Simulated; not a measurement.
System: Co, space group Fm-3m (No. 225) (one of a set of cubic test structures, which need not be the stable phase).

Input of one of the runs behind the figure:
```
crystal:
  lattice:
    - [0.0, 1.713422469954, 1.713422469954]
    - [1.713422469954, 0.0, 1.713422469954]
    - [1.713422469954, 1.713422469954, 0.0]
  atoms:
    - { symbol: Co, position: [0.0, 0.0, 0.0] }
kpoints:
  mp_grid: { grid: [6, 6, 6] }
hamiltonian:
  xc: hse06
  pseudopotentials: { kind: paw, source: dft }
scf:
  occupations: { method: fermi_dirac, width: 0.1 }
  convergence: { dr2_threshold: "1e-10 eV" }
  exx: { energy_threshold: "1e-8 eV", singularity: regularized }
output:
  forces: true
  stress: true
  eigenvalues: true
```

Run as:
```bash
dft run input.yaml --threads 2
```

Method: equation of state of a cubic crystal from periodic Kohn-Sham density functional theory without spin, third-order Birch-Murnaghan fit to the free energies; pressure corrected for the finite basis (development build). Level: HSE06.

structure type fcc; atoms in cell 1; space group number 225; lattice centring face-centred primitive; k mesh 6×6×6; occupation method Fermi–Dirac; occupation width 0.1 eV; wave cutoff 900 eV; datasets hand-made PAW; density tolerance 1e-10 eV; bands 13; density cutoff ratio 4; search for lower states default; exchange singularity regularized.

Predict the energy above the lowest point and pressure against volume. The volume takes the values 9.44, 9.75, 10.06, 10.37, 10.68 Å³/atom.

A third-order Birch–Murnaghan fit gives V0 = 10.01 Å³/atom, B0 = 271 GPa and B′ = 4.8. The energy above the lowest point is 30.5 meV/atom at volume 9.44 Å³/atom and 32.5 meV/atom at 10.68 Å³/atom; the lowest computed point is at volume 10.06 Å³/atom (0.0 meV/atom). The pressure falls from 18.2 GPa at volume 9.44 Å³/atom to −14.9 GPa at 10.68 Å³/atom, and changes sign near 10.02 Å³/atom.

```tsv
volume (Å³/atom)	energy above the lowest point (meV/atom)	pressure (GPa)
9.44	30.5	18.2
9.75	5.9	7.6
10.06	0.0	-1.2
10.37	9.7	-8.7
10.68	32.5	-14.9
```

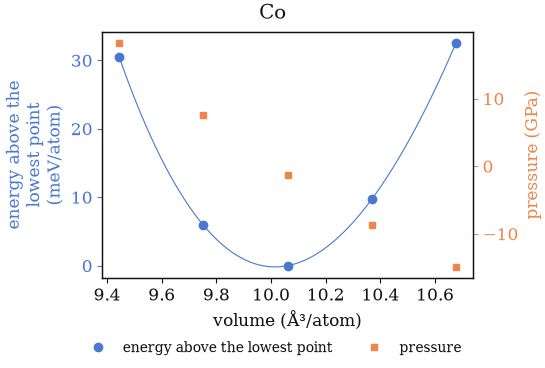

Limits of the calculation: coarse k-mesh, values are not converged in k; cubic model structure, not the ambient form; known magnet treated without spin, far from its ground state.
